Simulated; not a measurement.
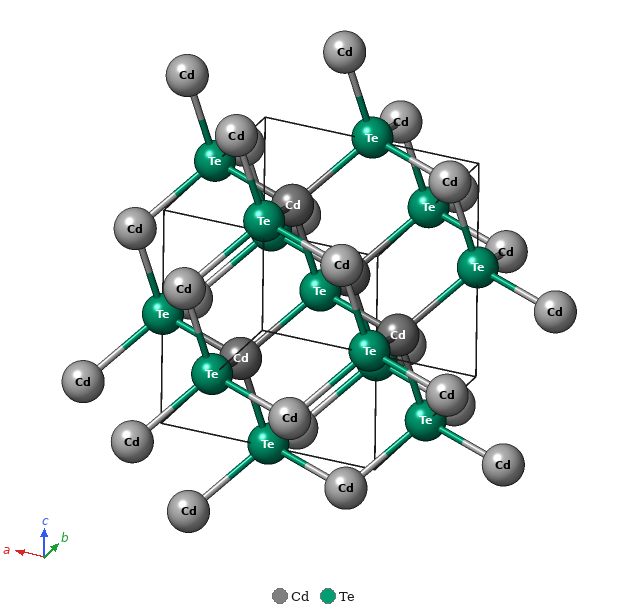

An orthographic ball-and-stick view of the structure, from a general direction. One drawn cell (a repeat of the simulation cell) is framed, with atoms on its boundary repeated. Atoms outside the box are added where they are bonded to one inside, in fainter colours.

CdTe, a = 6.55 Å, b = 6.59 Å, c = 6.59 Å, α = 91.05°, β = 90.77°, γ = 89.14°.

Level of theory and settings: DFT PBE, scalar-relativistic, plane waves, PAW, a kinetic-energy cutoff of 420 eV, k-points about 0.17 Å⁻¹ apart, Gaussian smearing of 0.05 eV, no spin polarisation.

Predict the gap.

Answer. A semiconductor at this level, with a gap of 0.53 eV on the k-mesh (the true edges may lie between mesh points, so the gap can be somewhat smaller).

What pressure does the calculation give for this cell?

Answer. The computed pressure is 0.8 GPa (compressed: it would expand).

The model was built from a structure type known for this compound. The cell was then strained or its atoms displaced on purpose. A calculation with the program used it as input.

Timing: the PBE single point behind this (2 atoms in its input) took 35 s on 2 threads of Arm Neoverse V2, with a peak memory of 0.92 GiB. The command was `dft run input.yaml --threads 2 --pin off --max-ram 2662MiB --backend cpu --events-out ev --progress --plain --runs-dir out`. The host was shared, so the time is rough. The program was a development build.
